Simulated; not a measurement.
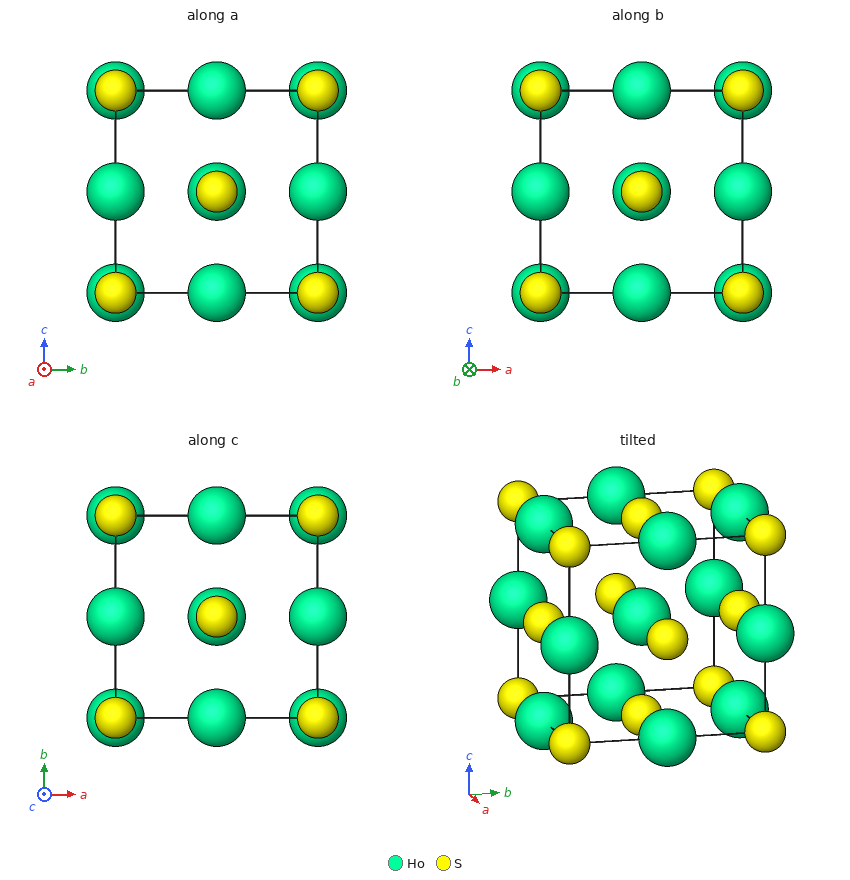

We look at a spheres-only model of the crystal along the a axis, along the b axis, along the c axis and slightly off an axis. The conventional unit cell is drawn as a box.

Lattice parameters: a = 5.461 Å, b = 5.461 Å, c = 5.461 Å, α = 90.00°, β = 90.00°, γ = 90.00°. Put a along x and b in the xy plane.

Q: From the views, write a POSCAR file.

A:
```
Ho S
1.0
     5.461    0.000    0.000
     0.000    5.461    0.000
     0.000    0.000    5.461
Ho S
4 4
Direct
  0.5000 0.0000 0.0000
  0.5000 0.5000 0.5000
  0.0000 0.0000 0.5000
  0.0000 0.5000 0.0000
  0.0000 0.0000 0.0000
  0.0000 0.5000 0.5000
  0.5000 0.0000 0.5000
  0.5000 0.5000 0.0000
```

Origin of the cell: a structure type known for this compound. Earlier steps of the study, as a rule a relaxation of our own, may have changed the cell and positions, so they can lie some per cent off the listed ones. It went into a calculation with the program.

At this level of theory the run's own cell isn't at rest (compressed, at 9 GPa), so its distances can differ from those at equilibrium, the more so the softer the solid.

Time and hardware: the PBEsol+U single point behind this (2 atoms in its input) needed 39 s (wall time) on 4 threads of Arm Neoverse V1, with a peak memory of 1.1 GiB. Launch command: `dft run input.yaml --threads 4 --pin off --max-ram 9216MiB --backend cpu --events-out ev --progress --plain --runs-dir out`. The host was shared, and the program was a development build.
